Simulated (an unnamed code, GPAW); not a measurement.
# CdSe (10-10), 4 units in an electric field, part 2 of 3

Wanted: the out-of-plane polarisability of CdSe (10-10), 4 units.

GPAW 26.7.0 and the unnamed code; unnamed-code plane waves; layer without images along its normal, relaxation of atoms and in-plane cell; PAW set soft_1 (the session's first sound run).

So far. Step 2 (Relaxing the atoms): The relaxation lowered the energy of the cell by 1.07 eV.

## Step 3: Plane waves, PBE

The work function is the vacuum plateau of the electrostatic potential less the Fermi level; a dipole layer lets the two faces have plateaus of their own.

This step: GPAW, PAW setups; slab in vacuum (GPAW 26.7.0).

The cell differs from the one that the last finished run ended in (c 48.626 → 27.227 Å).

run.py reads:

```python
import json
import numpy as np
from ase import Atoms
from gpaw import GPAW, PW

slab = Atoms(
    ['Cd', 'Se', 'Cd', 'Se', 'Cd', 'Se', 'Cd', 'Se', 'Cd', 'Se', 'Cd', 'Se', 'Cd', 'Se', 'Cd', 'Se'],
    positions=[
        [0.00000, 0.38086, 7.88038],
        [0.00000, 2.77653, 7.00000],
        [2.16765, 3.45135, 8.37335],
        [2.16765, 6.20761, 8.58735],
        [2.16765, -0.05786, 11.14565],
        [2.16765, 2.62894, 10.97536],
        [0.00000, 3.50170, 12.27487],
        [-0.00000, 6.19135, 12.41206],
        [0.00000, -0.07714, 14.95227],
        [0.00000, 2.61252, 14.81507],
        [2.16765, 3.52098, 16.08148],
        [2.16765, 6.20778, 16.25177],
        [2.16765, -0.12748, 18.85379],
        [2.16765, 2.62878, 18.63978],
        [0.00000, 3.95970, 19.34676],
        [0.00000, 6.35536, 20.22713]],
    cell=[[4.3353, 0.0, 0.0], [0.0, 7.15768, 0.0], [0.0, 0.0, 27.2271]],
    pbc=[True, True, False])

slab.calc = GPAW(mode=PW(400), xc='PBE', kpts={'size': (7, 4, 1), 'gamma': True},
                 occupations={'name': 'fermi-dirac', 'width': 0.05}, nbands='160%',
                 convergence={'density': 1e-05}, maxiter=200,
                 poissonsolver={'dipolelayer': 'xy'},
                 symmetry={'tolerance': 1e-3}, txt='slab.txt')
result = {}
energy = slab.get_potential_energy()
fermi = slab.calc.get_fermi_level()
v = slab.calc.get_electrostatic_potential().mean((0, 1)) - fermi
n = slab.calc.get_pseudo_density().mean((0, 1))
L = slab.cell[2, 2]
z = np.arange(len(v)) * L / len(v)
low, high = slab.positions[:, 2].min(), slab.positions[:, 2].max()
below, above = np.interp([low - 4.8, high + 4.8], z, v)
slopes = [np.interp(x, z, np.gradient(v, z)) for x in (low - 4.8, high + 4.8)]
eps = np.array([[slab.calc.get_eigenvalues(k, s) for k in range(len(slab.calc.get_ibz_k_points()))]
                for s in range(slab.calc.get_number_of_spins())]) - fermi
top, bottom = eps[eps < 0].max(), eps[eps > 0].min()
dipole = slab.get_dipole_moment()[2]
print(f'energy {energy:.4f} eV, Fermi level {fermi:.4f} eV, dipole {dipole:.5f} e A')
print(f'potential 4.8 A off the faces, from the Fermi level: lower {below:.4f} eV, upper {above:.4f} eV')
print(f'slope of the potential there: lower {slopes[0]:.5f}, upper {slopes[1]:.5f} eV/A')
print(f'nearest levels on the mesh: {top:.4f} and {bottom:.4f} eV')
print('magnetic moment', round(slab.get_magnetic_moment(), 3))
result.update(energy=energy, fermi=fermi, dipole=dipole, below=below, above=above, slopes=slopes, edges=[top, bottom],
              z=z.tolist(), v=v.tolist(), n=n.tolist(), positions=slab.positions.tolist(),
              forces=slab.get_forces(apply_constraint=False).tolist(), moments=slab.get_magnetic_moments().tolist())
json.dump(result, open('result.json', 'w'))
```

Started as:

```sh
$ OMP_NUM_THREADS=1 OPENBLAS_NUM_THREADS=1 python run.py
```

Output:

```text
energy -43.6984 eV, Fermi level -0.2034 eV, dipole 0.00032 e A
potential 4.8 A off the faces, from the Fermi level: lower 5.1539 eV, upper 5.1538 eV
slope of the potential there: lower -0.00010, upper 0.00010 eV/A
nearest levels on the mesh: -0.4957 and 0.4781 eV
magnetic moment 0.0
```

This step gave:

```yaml
dipole_along_the_normal: 3.19e-4 e·Å
levels_nearest_the_fermi_level_on_the_mesh: -0.4957, 0.4781 eV from the Fermi level
upper_work_function: 5.154 eV
lower_work_function: 5.154 eV
upper_ionisation_energy: 5.649 eV
```

The electrostatic potential energy of an electron (without an applied field's), less the Fermi level, planar mean oscillates, so the rows of the table below give means over windows of 1.89 Å about each position, cut where the curve ends. Its maxima inside the range that stand out by 2 % of the span (Å: eV): 9.8: 3.08, 11.7: -4.80, 13.6: 3.14, 15.6: -4.80, 17.4: 3.08. Its minima: 8.4: -11.9, 11.0: -9.72, 12.3: -9.90, 14.9: -9.90, 16.2: -9.72, 18.8: -11.9.

Electrostatic potential energy of an electron (without an applied field's), less the Fermi level, planar mean against z; means over each step:

```
z (Å)  electrostatic potential energy of an electron (without an applied field's), less the Fermi level, planar mean (eV)
 0.94                                                                                                                5.15
 2.83                                                                                                                5.15
 4.73                                                                                                                5.08
 6.62                                                                                                              -0.358
 8.51                                                                                                               -6.64
10.40                                                                                                               -2.10
12.29                                                                                                               -5.38
14.18                                                                                                               -1.87
16.07                                                                                                               -5.58
17.96                                                                                                               -2.06
19.85                                                                                                               -5.36
21.74                                                                                                                4.49
23.62                                                                                                                5.15
25.52                                                                                                                5.15
```

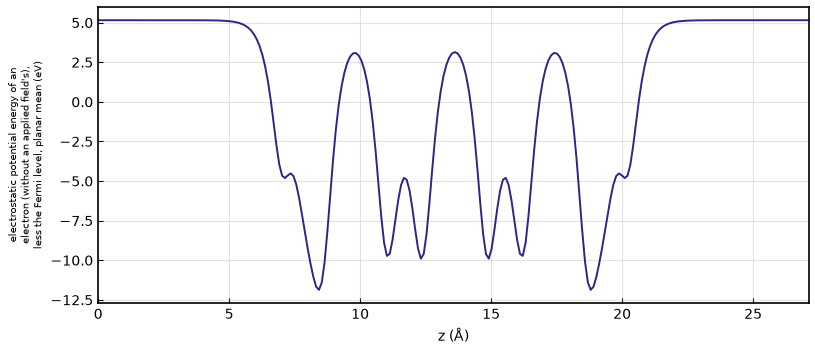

Electrostatic potential energy of an electron (without an applied field's), less the Fermi level, planar mean against z.

The pseudo valence density, planar mean oscillates, so the rows of the table below give means over windows of 2 Å about each position, cut where the curve ends. Its maxima inside the range that stand out by 2 % of the span (Å: e/Å³): 6.7: 0.139, 8.2: 0.707, 11.2: 0.527, 12.1: 0.512, 15.1: 0.512, 16.0: 0.527, 19.0: 0.707, 20.5: 0.139. Its minima: 6.9: 0.120, 9.7: 0.0830, 11.7: 0.406, 13.6: 0.0815, 15.6: 0.406, 17.5: 0.0830, 20.3: 0.120.

Table of pseudo valence density, planar mean by z; means over each step:

```
z (Å)  pseudo valence density, planar mean (e/Å³)
    2                                      1.9e-6
    4                                      4.9e-4
    6                                      0.0625
    8                                       0.461
   10                                       0.181
   12                                       0.418
   14                                       0.206
   16                                       0.388
   18                                       0.255
   20                                       0.333
   22                                      0.0155
   24                                      5.6e-5
```

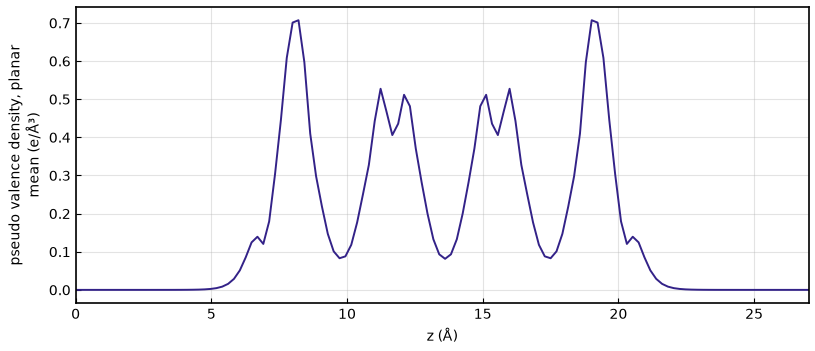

Pseudo valence density, planar mean against z.

The layer is gapped, so the Fermi level lies somewhere inside the gap, set by smearing and numerics, and these work functions are no property of the material; the band edges below the vacuum level are. The potential is flat to 9.7e-5 eV/Å where it is read, so the vacuum is wide enough. The geometry is the other program's minimum; here the largest force on a free atom is 0.030 eV/Å.

## Step 4: Field on

A uniform field along the normal polarises the slab; the atoms stay fixed, so this is the electronic response alone.

run.py: that of step 3 with these lines changed.

```diff
@@ -4,2 +4,3 @@
 from gpaw import GPAW, PW
+from gpaw.external import ConstantElectricField
 
@@ -31,2 +32,3 @@
                  poissonsolver={'dipolelayer': 'xy'},
+                 external=ConstantElectricField(-0.2, [0, 0, 1]),
                  symmetry={'tolerance': 1e-3}, txt='slab.txt')
```

Output:

```text
energy -43.7434 eV, Fermi level -0.1662 eV, dipole -0.44960 e A
potential 4.8 A off the faces, from the Fermi level: lower 3.8078 eV, upper 6.4295 eV
slope of the potential there: lower -0.00007, upper 0.00014 eV/A
nearest levels on the mesh: -0.4333 and 0.4246 eV
magnetic moment 0.0
```

This step gave:

```
dipole along the normal                                         : -0.4496 e·Å
levels nearest the Fermi level on the mesh                      : -0.4333, 0.4246 eV from the Fermi level
potential below the slab, the applied field's own ramp left out : 3.808 eV from the Fermi level
potential above the slab, the applied field's own ramp left out : 6.430 eV from the Fermi level
```

The electrostatic potential energy of an electron (without an applied field's), less the Fermi level, planar mean oscillates, so the rows of the table below give means over windows of 1.94 Å about each position, cut where the curve ends. Its maxima inside the range that stand out by 2 % of the span (Å: eV): 9.8: 2.39, 11.7: -5.17, 13.6: 3.10, 15.6: -4.50, 17.4: 3.70, 26.8: 6.43. Its minima: 8.4: -12.8, 11.0: -10.2, 12.3: -10.1, 14.9: -9.72, 16.2: -9.30, 18.8: -11.0.

The electrostatic potential energy of an electron (without an applied field's), less the Fermi level, planar mean by z; means over each step:

```
z (Å)  electrostatic potential energy of an electron (without an applied field's), less the Fermi level, planar mean (eV)
 0.97                                                                                                                3.93
 2.91                                                                                                                3.81
 4.85                                                                                                                3.70
 6.79                                                                                                               -2.54
 8.73                                                                                                               -6.38
10.67                                                                                                               -3.86
12.61                                                                                                               -4.03
14.55                                                                                                               -3.44
16.49                                                                                                               -3.12
18.43                                                                                                               -4.36
20.37                                                                                                              -0.622
22.31                                                                                                                6.28
24.25                                                                                                                6.43
26.19                                                                                                                6.36
```

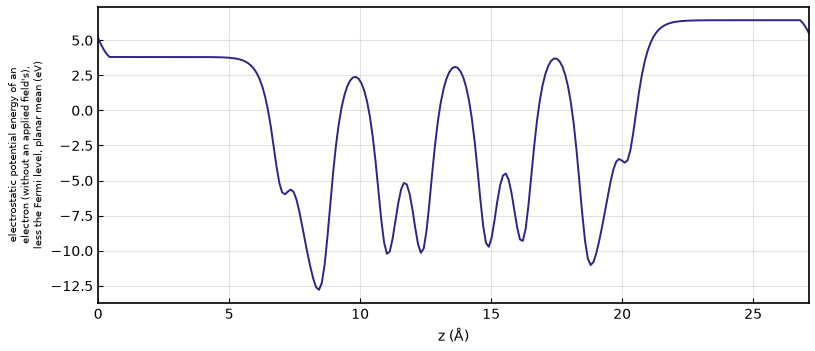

Electrostatic potential energy of an electron (without an applied field's), less the Fermi level, planar mean against z.

Force by atom:

```
atom  x (eV/Å)  y (eV/Å)  z (eV/Å)    size
 Cd1    0.0000    0.0270   -0.0272  0.0383
 Se2    0.0000   -0.0130    0.0690  0.0702
 Cd3    0.0000   -0.0044   -0.0712  0.0713
 Se4    0.0000    0.0072    0.0552  0.0557
 Cd5    0.0000    0.0029   -0.0592  0.0592
 Se6    0.0000    0.0032    0.0707  0.0708
 Cd7    0.0000   -0.0033   -0.0633  0.0634
 Se8    0.0000    0.0001    0.0582  0.0582
 Cd9    0.0000   -0.0002   -0.0606  0.0606
Se10    0.0000    0.0002    0.0629  0.0629
Cd11    0.0000   -0.0019   -0.0608  0.0609
Se12    0.0000    0.0007    0.0592  0.0592
Cd13    0.0000   -0.0012   -0.0647  0.0647
Se14    0.0000    0.0119    0.0465  0.0480
Cd15    0.0000   -0.0155   -0.0349  0.0382
Se16    0.0000   -0.0137    0.0205  0.0247
```

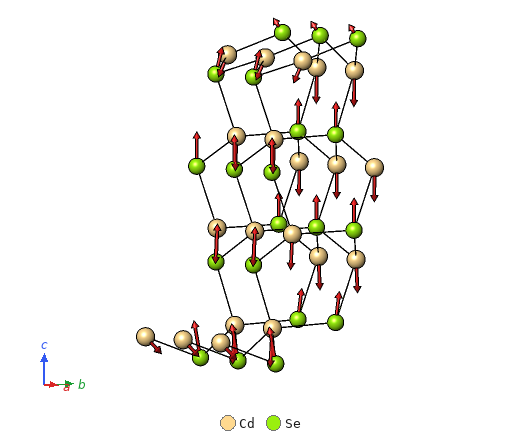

Force as arrows, the longest 0.0713 eV/Å. 2×1×1 cells are drawn. Some periodic images of atoms are drawn too.

The dipole is now -0.450 e Å, against 3.2e-4 in the run without a field.

## Step 5: In a field

run.py: that of step 4 with these lines changed.

```diff
@@ -32,3 +32,3 @@
                  poissonsolver={'dipolelayer': 'xy'},
-                 external=ConstantElectricField(-0.2, [0, 0, 1]),
+                 external=ConstantElectricField(-0.1, [0, 0, 1]),
                  symmetry={'tolerance': 1e-3}, txt='slab.txt')
```

Output:

```text
energy -43.7096 eV, Fermi level -0.1905 eV, dipole -0.22468 e A
potential 4.8 A off the faces, from the Fermi level: lower 4.4864 eV, upper 5.7966 eV
slope of the potential there: lower -0.00008, upper 0.00012 eV/A
nearest levels on the mesh: -0.4723 and 0.4611 eV
magnetic moment 0.0
```

Numbers from this step:

```yaml
dipole_along_the_normal: -0.2247 e·Å
levels_nearest_the_fermi_level_on_the_mesh: -0.4723, 0.4611 eV from the Fermi level
potential_below_the_slab_the_applied_field_s_own_ramp_left_out: 4.486 eV from the Fermi level
potential_above_the_slab_the_applied_field_s_own_ramp_left_out: 5.797 eV from the Fermi level
```

The electrostatic potential energy of an electron (without an applied field's), less the Fermi level, planar mean oscillates, so the rows of the table below give means over windows of 1.89 Å about each position, cut where the curve ends. Its maxima inside the range that stand out by 2 % of the span (Å: eV): 9.8: 2.74, 11.7: -4.98, 13.6: 3.13, 15.6: -4.64, 17.4: 3.39, 26.7: 5.80. Its minima: 8.4: -12.3, 11.0: -9.97, 12.3: -10.0, 14.9: -9.80, 16.2: -9.51, 18.8: -11.4.

Table of electrostatic potential energy of an electron (without an applied field's), less the Fermi level, planar mean by z; means over each step:

```
z (Å)  electrostatic potential energy of an electron (without an applied field's), less the Fermi level, planar mean (eV)
 0.94                                                                                                                4.55
 2.83                                                                                                                4.49
 4.73                                                                                                                4.41
 6.62                                                                                                              -0.965
 8.51                                                                                                               -7.09
10.40                                                                                                               -2.39
12.29                                                                                                               -5.50
14.18                                                                                                               -1.83
16.07                                                                                                               -5.38
17.96                                                                                                               -1.70
19.85                                                                                                               -4.84
21.74                                                                                                                5.11
23.62                                                                                                                5.79
25.52                                                                                                                5.80
```

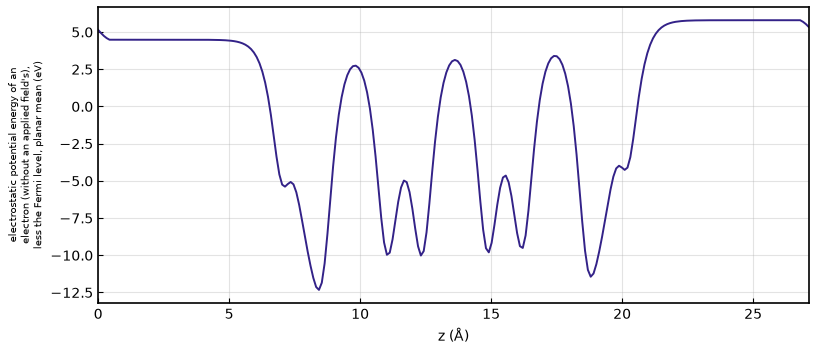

Electrostatic potential energy of an electron (without an applied field's), less the Fermi level, planar mean against z.

The dipole is now -0.225 e Å, against 3.2e-4 in the run without a field.

## Step 6: Field on

run.py: that of step 5 with these lines changed.

```diff
@@ -32,3 +32,3 @@
                  poissonsolver={'dipolelayer': 'xy'},
-                 external=ConstantElectricField(-0.1, [0, 0, 1]),
+                 external=ConstantElectricField(-0.05, [0, 0, 1]),
                  symmetry={'tolerance': 1e-3}, txt='slab.txt')
```

Output:

```text
energy -43.7012 eV, Fermi level -0.1998 eV, dipole -0.11238 e A
potential 4.8 A off the faces, from the Fermi level: lower 4.8227 eV, upper 5.4780 eV
slope of the potential there: lower -0.00009, upper 0.00011 eV/A
nearest levels on the mesh: -0.4883 and 0.4734 eV
magnetic moment 0.0
```

## Step 7: Field on

run.py: that of step 6 with these lines changed.

```diff
@@ -32,3 +32,3 @@
                  poissonsolver={'dipolelayer': 'xy'},
-                 external=ConstantElectricField(-0.05, [0, 0, 1]),
+                 external=ConstantElectricField(0.05, [0, 0, 1]),
                  symmetry={'tolerance': 1e-3}, txt='slab.txt')
```

Output:

```text
energy -43.7012 eV, Fermi level -0.1998 eV, dipole 0.11239 e A
potential 4.8 A off the faces, from the Fermi level: lower 5.4781 eV, upper 4.8227 eV
slope of the potential there: lower -0.00011, upper 0.00009 eV/A
nearest levels on the mesh: -0.4883 and 0.4734 eV
magnetic moment 0.0
```

## Step 8: In a field

run.py: that of step 7 with these lines changed.

```diff
@@ -32,3 +32,3 @@
                  poissonsolver={'dipolelayer': 'xy'},
-                 external=ConstantElectricField(0.05, [0, 0, 1]),
+                 external=ConstantElectricField(0.1, [0, 0, 1]),
                  symmetry={'tolerance': 1e-3}, txt='slab.txt')
```

Output:

```text
energy -43.7096 eV, Fermi level -0.1905 eV, dipole 0.22470 e A
potential 4.8 A off the faces, from the Fermi level: lower 5.7966 eV, upper 4.4863 eV
slope of the potential there: lower -0.00012, upper 0.00008 eV/A
nearest levels on the mesh: -0.4724 and 0.4611 eV
magnetic moment 0.0
```

The electrostatic potential energy of an electron (without an applied field's), less the Fermi level, planar mean oscillates, so the rows of the table below give means over windows of 1.94 Å about each position, cut where the curve ends. Its maxima inside the range that stand out by 2 % of the span (Å: eV): 1.1: 5.80, 9.8: 3.39, 11.7: -4.64, 13.6: 3.13, 15.6: -4.98, 17.4: 2.74. Its minima: 8.4: -11.4, 11.0: -9.51, 12.3: -9.80, 14.9: -10.0, 16.2: -9.97, 18.8: -12.3.

Electrostatic potential energy of an electron (without an applied field's), less the Fermi level, planar mean against z; means over each step:

```
z (Å)  electrostatic potential energy of an electron (without an applied field's), less the Fermi level, planar mean (eV)
 0.97                                                                                                                5.73
 2.91                                                                                                                5.80
 4.85                                                                                                                5.68
 6.79                                                                                                              -0.763
 8.73                                                                                                               -5.10
10.67                                                                                                               -3.06
12.61                                                                                                               -3.76
14.55                                                                                                               -3.64
16.49                                                                                                               -3.85
18.43                                                                                                               -5.57
20.37                                                                                                               -2.33
22.31                                                                                                                4.35
24.25                                                                                                                4.49
26.19                                                                                                                4.52
```

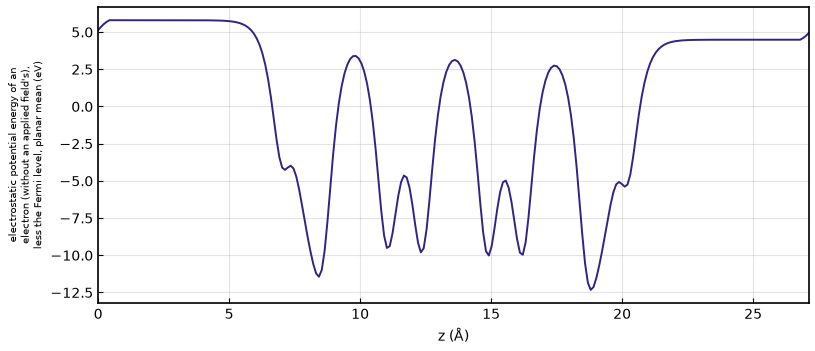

Electrostatic potential energy of an electron (without an applied field's), less the Fermi level, planar mean against z.

The dipole is now 0.225 e Å, against 3.2e-4 in the run without a field.

(Continued in part 3 of 3.)

[Logs are printed without paths, hosts, clocks, repeated set-up lines and the standing remarks that a program may print on its own settings, such as how far it seeks lower states.]

[Hosts, paths, dates, database ids (printed as entryN), source tags and the programs' standing remarks are cut or masked in the printed files.]
